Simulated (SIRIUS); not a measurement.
**A series of single points on NbW**

System: NbW (2 atoms in the cell).
Method: Kohn-Sham DFT of a periodic cell, PBE, dojo-sr-pbe-0.4.1-standard, no spin polarisation (SIRIUS 7.10.0).

The 7 runs differ only in the geometry, by an even scaling of the cell at fixed fractional positions. The structure was made by swapping elements on the sites of another compound; it need not be a known phase.

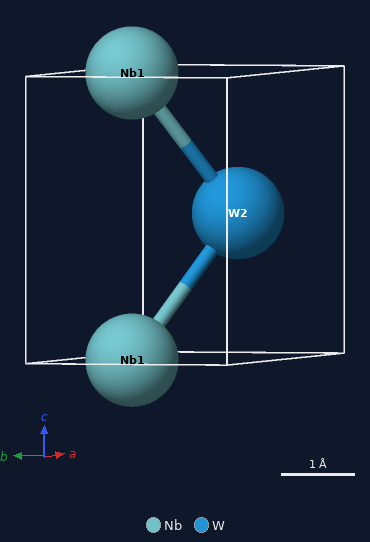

Figure 1. The structure of run 4 (ball-and-stick view of the cell of the calculation, seen at an oblique angle; atoms are numbered from 1 in the order of the input). An atom can appear more than once, as a periodic image.

**Input of run 4**
```
{
  "control": {
    "processing_unit": "cpu",
    "verbosity": 2,
    "num_bands_to_print": 22,
    "print_forces": true,
    "print_stress": true
  },
  "parameters": {
    "electronic_structure_method": "pseudopotential",
    "xc_functionals": ["XC_GGA_X_PBE", "XC_GGA_C_PBE"],
    "gk_cutoff": 9.1,
    "pw_cutoff": 18.2,
    "ngridk": [11, 11, 7],
    "shiftk": [0, 0, 0],
    "smearing": "fermi_dirac",
    "smearing_width": 0.0018374661,
    "num_bands": 22,
    "num_mag_dims": 0,
    "num_dft_iter": 100,
    "energy_tol": 1e-08,
    "density_tol": 1e-06
  },
  "iterative_solver": {
    "type": "davidson",
    "min_tolerance": 1e-09,
    "tolerance_scale": [0.1, 0.25]
  },
  "mixer": {
    "type": "anderson",
    "beta": 0.7,
    "max_history": 8
  },
  "settings": {
    "tol_ne": 1e-10,
    "pseudo_grid_cutoff": 6.5
  },
  "unit_cell": {
    "lattice_vectors": [
      [1.0, 0.0, 0.0],
      [-0.499999998215, 0.866025401793, 0.0],
      [0.0, 0.0, 1.425840557724]
    ],
    "lattice_vectors_scale": 5.2924620567,
    "atom_coordinate_units": "lattice",
    "atom_types": ["Nb", "W"],
    "atom_files": {
      "Nb": "Nb.json",
      "W": "W.json"
    },
    "atoms": {
      "Nb": [
        [0.33333333, 0.66666667, 0.0]
      ],
      "W": [
        [0.66666667, 0.33333333, 0.5]
      ]
    }
  }
}
```

Command:
```bash
upf_to_json Nb.upf
upf_to_json W.upf
OMP_NUM_THREADS=1 sirius.scf --input=sirius.json --output=out.json --task=0
```

Lattice vectors (Å) and fractional positions of run 4:
```
   2.800650    0.000000    0.000000
  -1.400325    2.425434    0.000000
   0.000000    0.000000    3.993281
Nb  0.333333  0.666667  0.000000
W   0.666667  0.333333  0.500000
```

Run 5 has the same physical settings and fractional positions; its lattice vectors (Å) are:
```
   2.819198    0.000000    0.000000
  -1.409599    2.441497    0.000000
   0.000000    0.000000    4.019727
```

**Results, with one run withheld**

```tsv
run	volume per atom (Å³)	free energy per atom, from the lowest run given (meV)	pressure (GPa)
1	12.749	897.32	121.63
2	13.020	702.05	109.09
3	13.292	527.14	97.58
4	13.563	370.91	87.00
5	13.834	?	?
6	14.105	108.66	68.31
7	14.377	0.00	60.07
```

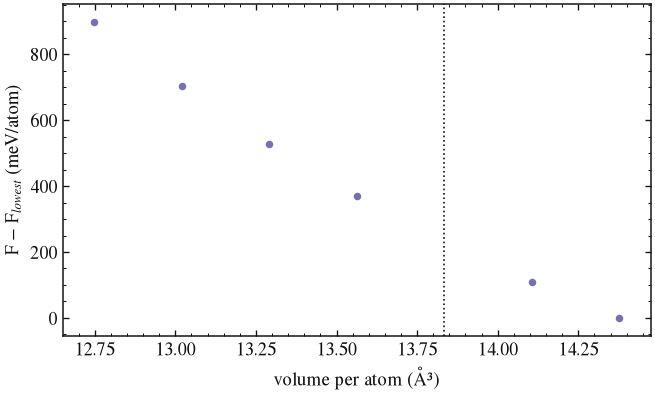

Figure 2. Free energy per atom of the runs given; the dotted line marks run 5.

Fit the runs given and predict run 5.

A cubic polynomial in V^(−2/3) (the Birch–Murnaghan form), fitted to the 6 runs given, misses them by at most 0.26 meV per atom. With x = V^(−2/3) − 0.17640 Å⁻², it reads F = 406.98 + 64152 x + 1.1123e+06 x² − 1.3803e+06 x³ (meV per atom). At run 5 it gives 231.91 meV per atom, and the run itself gives 231.88. The slope of the fit gives a pressure −dF/dV of 77.34 GPa there, and the run prints 77.27 GPa. The two needn't agree exactly: the fit is approximate, and the printed stress carries an error of its own. The fit has no minimum inside this range.

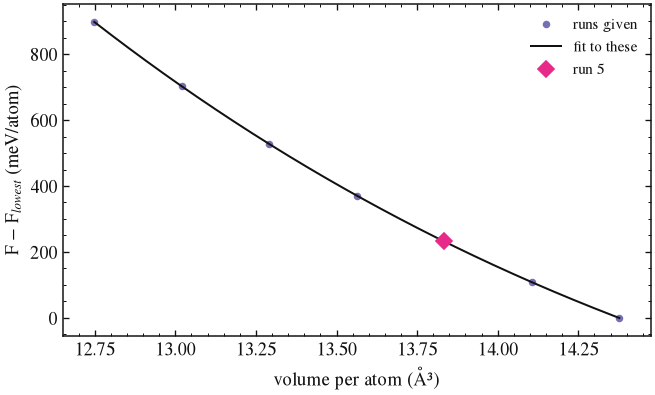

Figure 3. The fit and the withheld run.

**Some lines of the output (run 5)**
```
[...]
[find] Efermi                         :       0.92383884
[find] Total energy                   :    -138.04390817 (Ha),    -276.08781634 (Ry)
[find] Free energy (E-TS)             :    -138.04436342 (Ha),    -276.08872685 (Ry)
[find] Efermi                         :       0.92383071
[find] Total energy                   :    -138.04390819 (Ha),    -276.08781638 (Ry)
[find] Free energy (E-TS)             :    -138.04436352 (Ha),    -276.08872705 (Ry)
[find] Efermi                         :       0.92384172
[find] Total energy                   :    -138.04390822 (Ha),    -276.08781644 (Ry)
[find] Free energy (E-TS)             :    -138.04436355 (Ha),    -276.08872710 (Ry)
[find] Efermi                         :       0.92384537
[find] Free energy (E-TS)             :    -138.04436356 (Ha),    -276.08872712 (Ry)
[find] Efermi                         :       0.92384529
[find] Total energy                   :    -138.04390822 (Ha),    -276.08781645 (Ry)
[find] Efermi                         :       0.92384577
```

Notes: Spin–orbit coupling is left out, which matters for W.

Run times: 7 timed runs behind this (PBE single point; inputs of 2 atoms) took 63 to 69 s of wall time each (median 67 s), on one thread of Arm Neoverse V2. The hosts were shared, so the times are rough.
